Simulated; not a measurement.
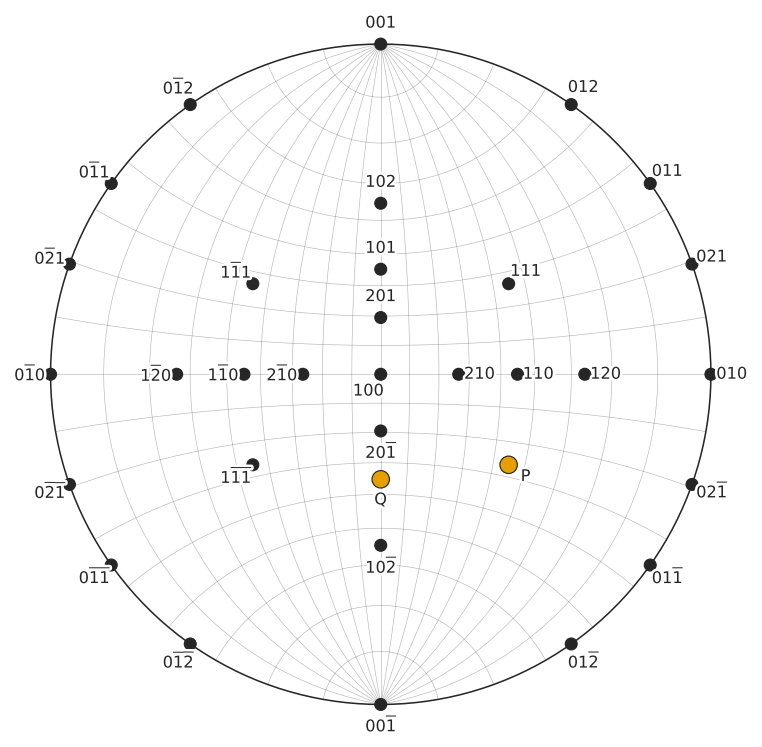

Stereographic projection of plane normals (upper hemisphere) centred on (1 0 0). Crystal: Mn, the geometry relaxed with the program, DFT PBE, scalar-relativistic, plane waves, PAW; the starting structure was generated, so it need not be a known form of this composition. Geometry calculated from the standardised cell; symmetry tolerance 0.002 Å.

a = 2.478 Å, b = 2.478 Å, c = 3.500 Å, α = 90.00°, β = 90.00°, γ = 90.00°.

### Index the poles marked P, Q.

P is (1 1 −1), 50.8° from the centre; Q is (1 0 −1), 35.3° from the centre.

### What is the angle between the normals of (1 1 0) and (0 1 −2), and what are their d_hkl = 1/|g|?

65.9°; d = 1.752 Å and 1.429 Å.

Run time: the PBE cell relaxation behind this (2 atoms in its input) took 6.4 min on one thread (processor not recorded). The program was a development build.
